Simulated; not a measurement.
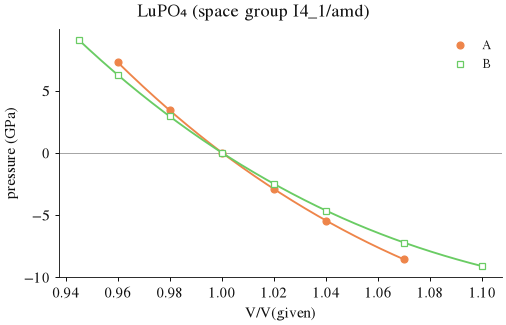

The figure shows the pressure against V/V(given), with one curve for each functional, for LuPO₄ (space group I4_1/amd). The labels are replaced by letters. In alphabetical order the cases are: PBE; r2SCAN.

Calculation: plane-wave density functional theory, PAW datasets, Gaussian smearing 0.05 eV: equation of state, the given cell scaled in volume with shape and atoms relaxed at each volume (as far as symmetry leaves them free); third-order Birch-Murnaghan fit. All runs: no spin polarisation.

| setting | value |
| --- | --- |
| PAW set | soft_2 |
| symmetry use | detected |

> Which letter stands for which functional?

A: r2SCAN; B: PBE.

Time and hardware: 14 of the runs behind this (inputs of 12 atoms) took 20 to 41 s of wall time each (median 24 s), on 4 threads of Arm Neoverse V2. The hosts were shared, and the program was a development build.
